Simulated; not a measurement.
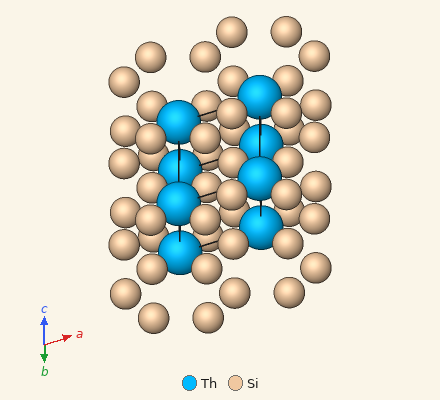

ThSi2 (P6/mmm, No. 191): the end point of a relaxation at fixed volume with DFT PBEsol, scalar-relativistic, plane waves, PAW.

```xyz
3
Lattice="4.0923 0.0000 0.0000 -2.0462 3.5441 0.0000 0.0000 0.0000 4.1198" Properties=species:S:1:pos:R:3 pbc="T T T"
Th    0.0000    0.0000    0.0000
Si    0.0000    2.3627    2.0599
Si    2.0462    1.1814    2.0599
```

> What will a dark-field STEM-like image along [201] show? The image is simulated as a sum over atoms of Z^1.7, blurred by a 0.74 Å probe (no channelling). The probe carries 25 % of its weight in a tail 2.5 times as wide. A slight drift was added.

The columns repeat on a centred rectangular net of 1.84 × 7.09 Å (plane group c2mm). The brightest columns hold 1 Th per repeat. The Si columns make no clear peak of their own: they are too faint or too near a brighter column. The shortest distance between visible columns is 1.84 Å in projection (between Th columns). Along the beam the structure repeats every 9.16 Å (by the cell; the image doesn't show it).

```json
{"column": "Th", "atoms along the beam per repeat": "1 Th", "peak brightness": "100 %"}
{"column": "Si", "atoms along the beam per repeat": "1 Si", "peak brightness": "5 %"}
```

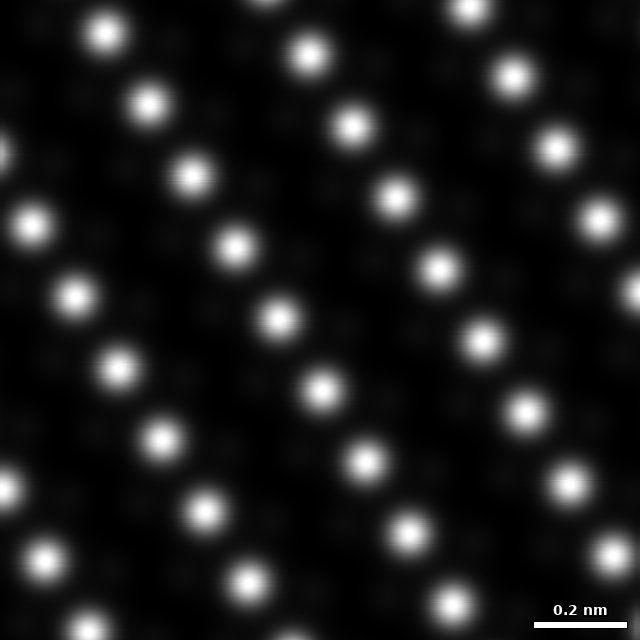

The simulated image.

Run time: a run of the PBEsol fixed-volume relaxation behind this (3 atoms in its input) needed 1.7 s on 4 threads of AMD EPYC 9B14 (Zen 4). Command: `dft run input.yaml --threads 4 --pin off --max-ram 8192MiB --backend cpu --events-out ev --progress --plain --runs-dir out`. The host was shared, so the time is rough. The program was a development build.
